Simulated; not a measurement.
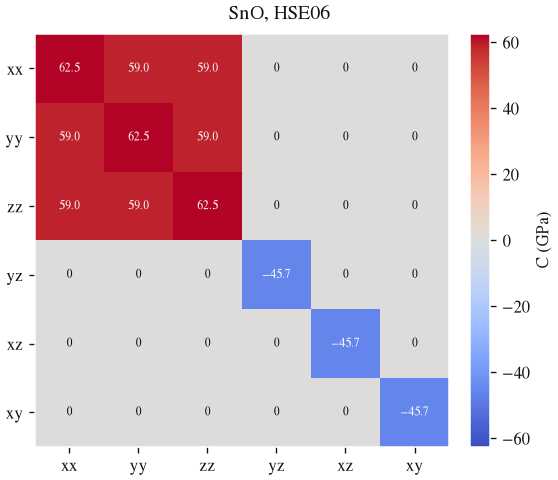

Figure. Stiffness matrix in Voigt order for SnO, space group F-43m (No. 216) (cell built by us, not taken from a database).

Its least eigenvalue is negative (−45.7 GPa), so the crystal is mechanically unstable; C44 is negative.

Method: elastic stress-strain coefficients at zero temperature from small strains of the given cell, Voigt order xx yy zz yz xz xy, Cartesian axes of the cell vectors; plane waves with PAW datasets, Γ-centred k mesh. Level: HSE06, no spin polarisation.

wave cutoff 420 eV; k mesh 10×10×10; occupations Fermi–Dirac; smearing width 0.15 eV; ions relaxed; strain amplitude 0.005.

Starting cell:
```
CELL_PARAMETERS angstrom
0.00000 2.71960 2.71960
2.71960 0.00000 2.71960
2.71960 2.71960 0.00000
ATOMIC_POSITIONS crystal
Sn 0.00000 0.00000 0.00000
O 0.25000 0.25000 0.25000
```

Limits of the calculation: bands overlap; metal sensitive to the k mesh.

Input file:
```
crystal:
  lattice:
    - [0.0, 2.7196, 2.7196]
    - [2.7196, 0.0, 2.7196]
    - [2.7196, 2.7196, 0.0]
  atoms:
    - { symbol: Sn, position: [0.0, 0.0, 0.0] }
    - { symbol: O, position: [0.25, 0.25, 0.25] }
basis:
  ecutwfc: 420
kpoints:
  mp_grid: { grid: [10, 10, 10] }
hamiltonian:
  xc: hse06
scf:
  occupations: { method: fermi_dirac, width: 0.15 }
output:
  forces: true
  stress: true
  eigenvalues: true
elastic:
  mode: relaxed_ion
  amplitude: 0.005
```

Launched with:
```bash
dft run input.yaml --threads 4 --pin off --max-ram 12288MiB --backend cpu --events-out ev --progress --plain --runs-dir out
```

Time and hardware: the HSE06 elastic-constant run behind this (2 atoms in its input) took 13 min of wall time on 4 threads of Intel Xeon 6975P-C (Granite Rapids), with a peak memory of 5.7 GiB. The host was shared, and the program was a development build.
